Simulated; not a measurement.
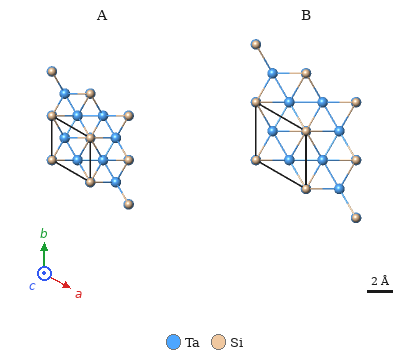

Two geometries of a crystal of Ta$_{5}$Si (a generated structure, set up in P6/mmm) (coarse preliminary run), drawn at one scale. One is the start of a relaxation, the other its converged end. The picture is a ball-and-stick view of the cell of the calculation, repeated 2 × 2 × 1 with one cell outlined, seen along the c axis.

Computed with DFT PBE, scalar-relativistic, plane waves, PAW. Set-up: plane-wave cutoff 420 eV; k-point mesh 6 × 6 × 2; occupations gaussian; smearing width 0.1 eV; no spin polarisation; cell and atoms relaxed; force threshold 0.04 eV/Å; at most 70 steps.

Which of the two is the end point?

Structure B is the relaxed one. Over 13 accepted moves (16 points after the start) the energy falls by 21.098 eV per cell of the calculation. The largest force component goes from 0.8 to 0.0005 eV/Å. The pressure goes from 64.94 to 0.08 GPa. The line search rejected the trial step at point 11 of the run, counted from 0. At 2 points the geometry stayed and the basis and grid were re-selected for the new cell (energy shift of 0.192 eV per cell of the calculation at most each time). The largest moves relative to the cell, 0.39 Å, are those of Ta atoms. Si stays in place. Cell: a = b 3.622 → 4.727 Å (+30.5 %), c 9.387 → 5.503 Å (−41.4 %). Volume −0.1 %. Near-neighbour distances that change, for instance: Ta–Ta 5.891 → 2.672 Å, Si–Ta 4.693 → 2.752 Å, Ta–Ta 3.496 → 2.831 Å, Ta–Ta 2.091 → 2.729 Å. New near contacts form, among them: Si–Ta (4.69 → 2.75 Å), Ta–Ta (3.50 → 2.83 Å), Ta–Ta (5.89 → 2.67 Å). Bond angles that change, for instance: Si–Ta–Si 83.3° → 100.5°, Ta–Ta–Si 140.1° → 152.6°, Ta–Ta–Si 67.4° → 63.7°. The space group stays P6/mmm (No. 191).

The PBE cell relaxation behind this (6 atoms in its input) took 69 s on one thread of Arm Neoverse V1, with a peak memory of 0.37 GiB. Command: `dft run input.yaml --threads 1 --pin off --max-ram 2560MiB --backend cpu --events-out ev --progress --plain --runs-dir out`. The host was shared with other jobs. The program was a development build.
